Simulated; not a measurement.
Input

```
crystal:
  lattice:
    - [4.026, 0.0, 0.0]
    - [-2.013, 3.4866182756, 0.0]
    - [0.0, 0.0, 60.6059999939]
  atoms:
    - { symbol: Te, position: [0.6666666667, 0.3333333333, 0.1500919675] }
    - { symbol: Pt, position: [0.0, 0.0, 0.1732009405] }
    - { symbol: Te, position: [0.3333333333, 0.6666666667, 0.1955292341] }
    - { symbol: Te, position: [0.6666666667, 0.3333333333, 0.2352535276] }
    - { symbol: Pt, position: [0.0, 0.0, 0.2578659837] }
    - { symbol: Te, position: [0.3333333333, 0.6666666667, 0.2805445731] }
    - { symbol: Te, position: [0.6666666667, 0.3333333333, 0.3201055276] }
    - { symbol: Pt, position: [0.0, 0.0, 0.342784117] }
    - { symbol: Te, position: [0.3333333333, 0.6666666667, 0.3653965731] }
    - { symbol: Te, position: [0.6666666667, 0.3333333333, 0.4051208666] }
    - { symbol: Pt, position: [0.0, 0.0, 0.4274491603] }
    - { symbol: Te, position: [0.3333333333, 0.6666666667, 0.4505581332] }
  periodic: [true, true, false]
scf:
  occupations: { method: gaussian, width: 0.05 }
  n_extra_bands: 16
output:
  eigenvalues: true
  write_density: true
  write_potential: true
  elf: true
  volumetric_format: npy
kpoints:
  mp_grid: { grid: [14, 14, 1] }
hamiltonian:
  xc: pbesol
```

Command:

```sh
dft run input.yaml --threads 8 --pin off --max-ram 24576MiB --backend cpu --events-out ev --progress --plain --runs-dir out
```

Computed with an electronic-structure code, DFT PBEsol, scalar-relativistic, plane waves, PAW.

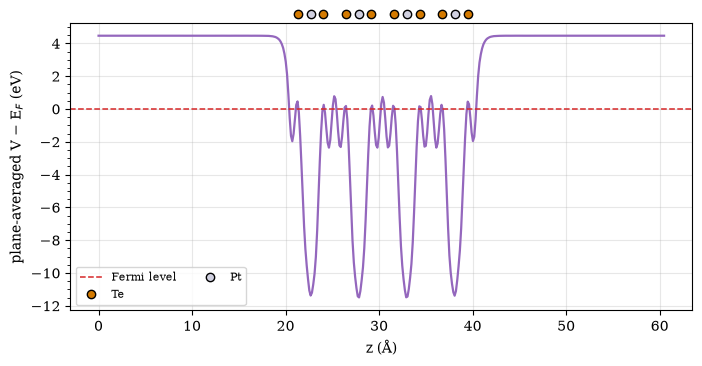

Te₂Pt. Plane average of the electrostatic potential (local pseudopotential plus Hartree) felt by an electron across the slab. Circles mark the heights of the atoms.

Core electrons are frozen (PAW), and the valence fields are smoothed inside the atomic spheres.

Question: How far below the vacuum level is the Fermi level?

Answer: The potential is flat in the vacuum, 4.47 eV above the Fermi level; this is the work function, the same on both faces.

Question: How thick is the slab, and how wide the vacuum?

Answer: The outermost nuclei are 18.2 Å apart, in 12 atomic planes; the rest of the cell's height, 42.4 Å, is vacuum.

Cost: the PBEsol single point behind this (12 atoms in its input) took 32 s on 8 threads of Arm Neoverse V2, with a peak memory of 5.2 GiB. The host was shared, and the program was a development build.
